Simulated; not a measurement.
# Band-structure calculation, with input and output: HfTiO$_{4}$ (part 2 of 2)

Continued. System: HfTiO$_{4}$ (I-4m2, 6 atoms in the cell). Method: DFT, PBE with spin-orbit coupling, plane waves, PAW; cutoff 420 eV, 10×10×10 k-mesh, fixed occupations. The structure was built on a prototype by a generator; it need not be a known phase. The geometry comes from this level: r2SCAN.

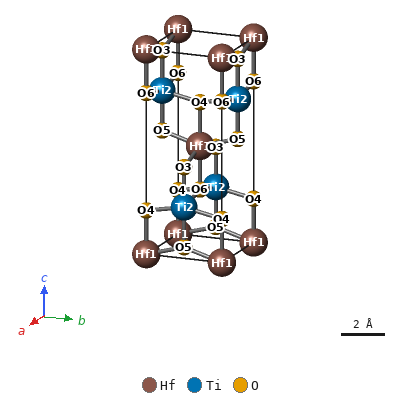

Fig. 1: The structure (ball-and-stick view of the cell 2 times as large as that of the calculation, set on its symmetry axes, seen slightly off an axis; atoms are numbered from 1 in the order of the input). An atom can appear more than once, as a periodic image.

## File rho_z.tsv
```
# z_ang	rho[e/angstrom^3]	m_x[e/angstrom^3]	m_y[e/angstrom^3]	m_z[e/angstrom^3]	m_norm[e/angstrom^3]
# format = dft-planar-average/11
# lattice	-1.944372802	1.944372802	5.040496696
# lattice	1.944372802	-1.944372802	5.040496696
# lattice	1.944372802	1.944372802	-5.040496696
# sites	6
# site	72	0.000000000	0.000000000	0.000000000
# site	22	0.000000000	1.944372802	2.520248348
# site	8	0.000000000	1.944372802	4.490413963
# site	8	0.000000000	0.000000000	2.148732645
# site	8	0.000000000	1.944372802	0.550082734
# site	8	0.000000000	0.000000000	7.932260747
0.000000	1.488665e0	0.000000e0	0.000000e0	0.000000e0	0.000000e0
0.143544	1.462446e0	0.000000e0	0.000000e0	0.000000e0	0.000000e0
0.287088	1.386731e0	0.000000e0	0.000000e0	0.000000e0	0.000000e0
0.430632	1.269928e0	0.000000e0	0.000000e0	0.000000e0	0.000000e0
0.574176	1.124746e0	0.000000e0	0.000000e0	0.000000e0	0.000000e0
0.717720	9.664279e-1	0.000000e0	0.000000e0	0.000000e0	0.000000e0
0.861264	8.106118e-1	0.000000e0	0.000000e0	0.000000e0	0.000000e0
1.004808	6.711471e-1	0.000000e0	0.000000e0	0.000000e0	0.000000e0
1.148351	5.583800e-1	0.000000e0	0.000000e0	0.000000e0	0.000000e0
1.291895	4.784461e-1	0.000000e0	0.000000e0	0.000000e0	0.000000e0
1.435439	4.337142e-1	0.000000e0	0.000000e0	0.000000e0	0.000000e0
1.578983	4.238252e-1	0.000000e0	0.000000e0	0.000000e0	0.000000e0
1.722527	4.463969e-1	0.000000e0	0.000000e0	0.000000e0	0.000000e0
1.866071	4.969144e-1	0.000000e0	0.000000e0	0.000000e0	0.000000e0
2.009615	5.682872e-1	0.000000e0	0.000000e0	0.000000e0	0.000000e0
2.153159	6.510518e-1	0.000000e0	0.000000e0	0.000000e0	0.000000e0
2.296703	7.346732e-1	0.000000e0	0.000000e0	0.000000e0	0.000000e0
2.440247	8.093905e-1	0.000000e0	0.000000e0	0.000000e0	0.000000e0
2.583791	8.676104e-1	0.000000e0	0.000000e0	0.000000e0	0.000000e0
2.727335	9.043314e-1	0.000000e0	0.000000e0	0.000000e0	0.000000e0
2.870879	9.168515e-1	0.000000e0	0.000000e0	0.000000e0	0.000000e0
3.014423	9.043314e-1	0.000000e0	0.000000e0	0.000000e0	0.000000e0
3.157967	8.676104e-1	0.000000e0	0.000000e0	0.000000e0	0.000000e0
3.301511	8.093905e-1	0.000000e0	0.000000e0	0.000000e0	0.000000e0
3.445054	7.346732e-1	0.000000e0	0.000000e0	0.000000e0	0.000000e0
3.588598	6.510518e-1	0.000000e0	0.000000e0	0.000000e0	0.000000e0
3.732142	5.682872e-1	0.000000e0	0.000000e0	0.000000e0	0.000000e0
3.875686	4.969144e-1	0.000000e0	0.000000e0	0.000000e0	0.000000e0
4.019230	4.463969e-1	0.000000e0	0.000000e0	0.000000e0	0.000000e0
4.162774	4.238252e-1	0.000000e0	0.000000e0	0.000000e0	0.000000e0
4.306318	4.337142e-1	0.000000e0	0.000000e0	0.000000e0	0.000000e0
4.449862	4.784461e-1	0.000000e0	0.000000e0	0.000000e0	0.000000e0
4.593406	5.583800e-1	0.000000e0	0.000000e0	0.000000e0	0.000000e0
4.736950	6.711471e-1	0.000000e0	0.000000e0	0.000000e0	0.000000e0
4.880494	8.106118e-1	0.000000e0	0.000000e0	0.000000e0	0.000000e0
5.024038	9.664279e-1	0.000000e0	0.000000e0	0.000000e0	0.000000e0
5.167582	1.124746e0	0.000000e0	0.000000e0	0.000000e0	0.000000e0
5.311126	1.269928e0	0.000000e0	0.000000e0	0.000000e0	0.000000e0
5.454670	1.386731e0	0.000000e0	0.000000e0	0.000000e0	0.000000e0
5.598213	1.462446e0	0.000000e0	0.000000e0	0.000000e0	0.000000e0
```

## File v_z.tsv
```
# z_ang	v_es[eV]	v_tot[eV]	b_x[eV]	b_y[eV]	b_z[eV]
# format = dft-planar-average/11
# xc	pbe
# density_cutoff_ev	1680
# datasets	Hf=:simpson_from_first_knot:soft	Ti=:simpson_from_first_knot:soft	O=:simpson_from_first_knot:soft
# lattice	-1.944372802	1.944372802	5.040496696
# lattice	1.944372802	-1.944372802	5.040496696
# lattice	1.944372802	1.944372802	-5.040496696
# sites	6
# site	72	0.000000000	0.000000000	0.000000000
# site	22	0.000000000	1.944372802	2.520248348
# site	8	0.000000000	1.944372802	4.490413963
# site	8	0.000000000	0.000000000	2.148732645
# site	8	0.000000000	1.944372802	0.550082734
# site	8	0.000000000	0.000000000	7.932260747
0.000000	4.372111e0	-6.733875e0	0.000000e0	0.000000e0	0.000000e0
0.143544	4.442970e0	-6.638072e0	0.000000e0	0.000000e0	0.000000e0
0.287088	4.652883e0	-6.353941e0	0.000000e0	0.000000e0	0.000000e0
0.430632	4.989642e0	-5.897172e0	0.000000e0	0.000000e0	0.000000e0
0.574176	5.431022e0	-5.298849e0	0.000000e0	0.000000e0	0.000000e0
0.717720	5.945085e0	-4.604976e0	0.000000e0	0.000000e0	0.000000e0
0.861264	6.499330e0	-3.864685e0	0.000000e0	0.000000e0	0.000000e0
1.004808	7.070891e0	-3.117873e0	0.000000e0	0.000000e0	0.000000e0
1.148351	7.647964e0	-2.392838e0	0.000000e0	0.000000e0	0.000000e0
1.291895	8.146081e0	-1.788152e0	0.000000e0	0.000000e0	0.000000e0
1.435439	8.379992e0	-1.497224e0	0.000000e0	0.000000e0	0.000000e0
1.578983	8.247472e0	-1.621824e0	0.000000e0	0.000000e0	0.000000e0
1.722527	7.840725e0	-2.061355e0	0.000000e0	0.000000e0	0.000000e0
1.866071	7.338784e0	-2.623671e0	0.000000e0	0.000000e0	0.000000e0
2.009615	6.824105e0	-3.211990e0	0.000000e0	0.000000e0	0.000000e0
2.153159	6.311855e0	-3.798574e0	0.000000e0	0.000000e0	0.000000e0
2.296703	5.826756e0	-4.350274e0	0.000000e0	0.000000e0	0.000000e0
2.440247	5.399227e0	-4.832938e0	0.000000e0	0.000000e0	0.000000e0
2.583791	5.065685e0	-5.208825e0	0.000000e0	0.000000e0	0.000000e0
2.727335	4.854753e0	-5.447307e0	0.000000e0	0.000000e0	0.000000e0
2.870879	4.783044e0	-5.528722e0	0.000000e0	0.000000e0	0.000000e0
3.014423	4.854753e0	-5.447307e0	0.000000e0	0.000000e0	0.000000e0
3.157967	5.065685e0	-5.208825e0	0.000000e0	0.000000e0	0.000000e0
3.301511	5.399227e0	-4.832938e0	0.000000e0	0.000000e0	0.000000e0
3.445054	5.826756e0	-4.350274e0	0.000000e0	0.000000e0	0.000000e0
3.588598	6.311855e0	-3.798574e0	0.000000e0	0.000000e0	0.000000e0
3.732142	6.824105e0	-3.211990e0	0.000000e0	0.000000e0	0.000000e0
3.875686	7.338784e0	-2.623671e0	0.000000e0	0.000000e0	0.000000e0
4.019230	7.840725e0	-2.061355e0	0.000000e0	0.000000e0	0.000000e0
4.162774	8.247472e0	-1.621824e0	0.000000e0	0.000000e0	0.000000e0
4.306318	8.379992e0	-1.497224e0	0.000000e0	0.000000e0	0.000000e0
4.449862	8.146081e0	-1.788152e0	0.000000e0	0.000000e0	0.000000e0
4.593406	7.647964e0	-2.392838e0	0.000000e0	0.000000e0	0.000000e0
4.736950	7.070891e0	-3.117873e0	0.000000e0	0.000000e0	0.000000e0
4.880494	6.499330e0	-3.864685e0	0.000000e0	0.000000e0	0.000000e0
5.024038	5.945085e0	-4.604976e0	0.000000e0	0.000000e0	0.000000e0
5.167582	5.431022e0	-5.298849e0	0.000000e0	0.000000e0	0.000000e0
5.311126	4.989642e0	-5.897172e0	0.000000e0	0.000000e0	0.000000e0
5.454670	4.652883e0	-6.353941e0	0.000000e0	0.000000e0	0.000000e0
5.598213	4.442970e0	-6.638072e0	0.000000e0	0.000000e0	0.000000e0
```

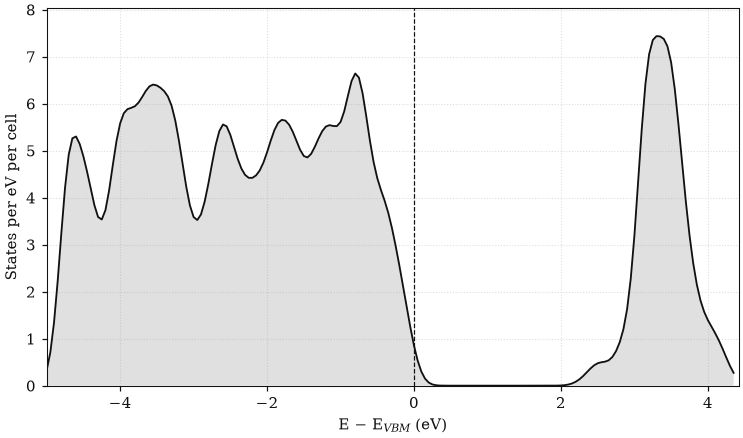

Fig. 2: Density of states (the curve is built from the levels of the k mesh with Gaussians 0.3 eV wide, which also blur the band edges), with energies from the valence-band top. There is a gap of 2.27 eV on the k-point mesh. Small ripples come from the finite k-point mesh.

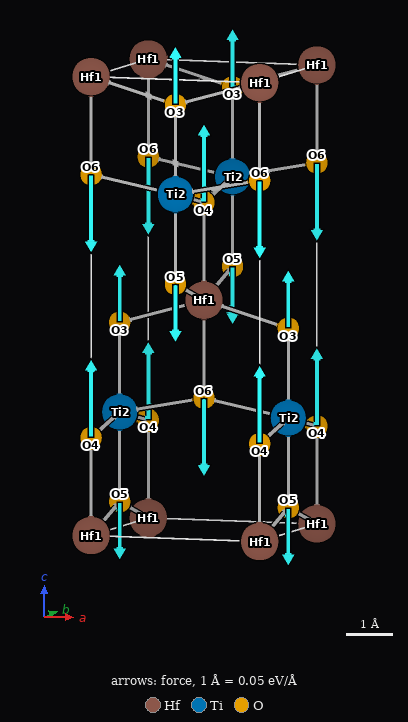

Fig. 3: Forces on the atoms as teal arrows (ball-and-stick view of the cell 2 times as large as that of the calculation, set on its symmetry axes, seen slightly off an axis; atoms are numbered from 1 in the order of the input). The largest act on O4, O6 (0.09 eV/Å); O3, O5 (0.07 eV/Å). The geometry is not a stationary point of this energy.

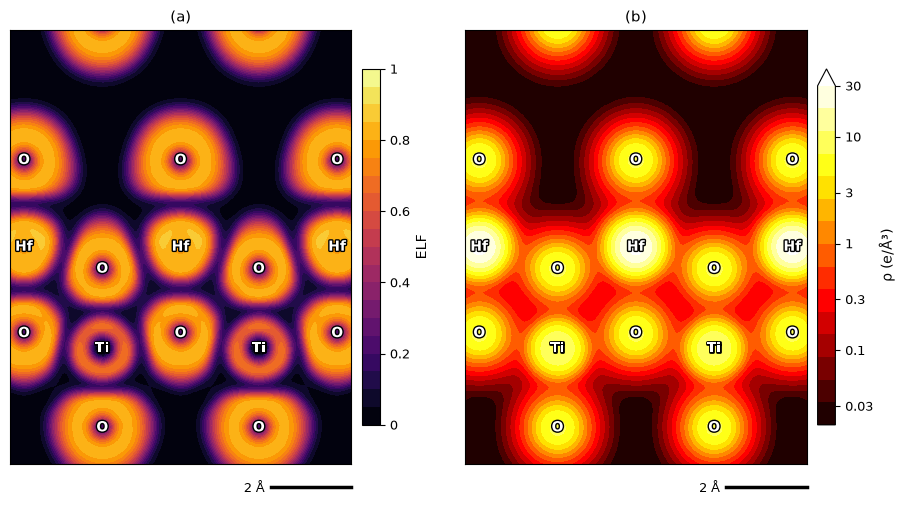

Fig. 4: (a) ELF; (b) valence electron density on the (010) plane of the conventional cell. The section cuts through Hf, Ti and O sites. Ti–O (1.97 Å): ρ at the midpoint is about 0.68 e/Å³; the ELF is about 0.20 at the midpoint. Hf–O (2.02 Å): the density is about 0.91 e/Å³ at the midpoint; the ELF peaks at about 0.80 in the valence shell of O, 0.6 Å from its nucleus, and drops to about 0.20 between the two atoms. Hf–O (2.15 Å): the density is about 0.65 e/Å³ at the midpoint; the ELF peaks at about 0.85 in the valence shell of O, 0.6 Å from its nucleus, and drops to about 0.15 between the two atoms. Away from the nuclei the density in this plane falls to 0.01 e/Å³ at its lowest. The strong features right at Hf and Ti lie inside the PAW spheres (semicore, d or f shells) and say nothing about bonding. In a PAW calculation such maps are meaningful between the atoms, not at the nuclei.

This output came from the following input.

## Input
```yaml
crystal:
  lattice:
    - [-1.9443728024, 1.9443728024, 5.0404966961]
    - [1.9443728024, -1.9443728024, 5.0404966961]
    - [1.9443728024, 1.9443728024, -5.0404966961]
  atoms:
    - { symbol: Hf, position: [0.0, 0.0, 0.0] }
    - { symbol: Ti, position: [0.75, 0.25, 0.5] }
    - { symbol: O, position: [0.9454336778, 0.4454336778, 0.5] }
    - { symbol: O, position: [0.2131469153, 0.2131469153, 0.0] }
    - { symbol: O, position: [0.5545663222, 0.0545663222, 0.5] }
    - { symbol: O, position: [0.7868530847, 0.7868530847, 0.0] }
kpoints:
  mp_grid: { grid: [10, 10, 10] }
  band_path:
    path:
      - [0.0, 0.0, 0.0]
      - [0.0, 0.0, 0.5]
      - [0.25, 0.25, 0.25]
      - [0.0, 0.5, 0.0]
      - [0.5, 0.5, -0.5]
      - [0.2872008116, 0.7127991884, -0.2872008116]
      - [-0.2872008116, 0.2872008116, 0.2872008116]
      - [-0.0744016232, 0.0744016232, 0.5]
      - [0.5, 0.5, -0.0744016232]
    npoints: 1
hamiltonian:
  xc: pbe
scf:
  occupations: { method: fixed }
  n_extra_bands: 10
magnetization:
  noncollinear: true
  spin_orbit: true
output:
  forces: true
  stress: true
  eigenvalues: true
  write_density: true
  write_potential: true
  elf: true
  volumetric_format: npy
```

## Key numbers

```tsv
quantity	value
outcome	converged
space group (tolerance 0.01 Å)	I-4m2 (119)
electrons treated	62
free energy	−20518.9495 eV
Fermi energy	9.048 eV
gap on the k-point mesh	2.27 eV
net moment of the cell	0.00 μB
integrated absolute moment	0.00 μB
pressure	4.38 GPa
largest force (length of the vector)	0.088 eV/Å
hardware	1 × NVIDIA H100 80GB HBM3, 2 threads of AMD EPYC (Zen 3), 1656 GiB of memory available, shared host
wall time	14 s (CPU time 19 s)
peak memory	1.6 GiB
```
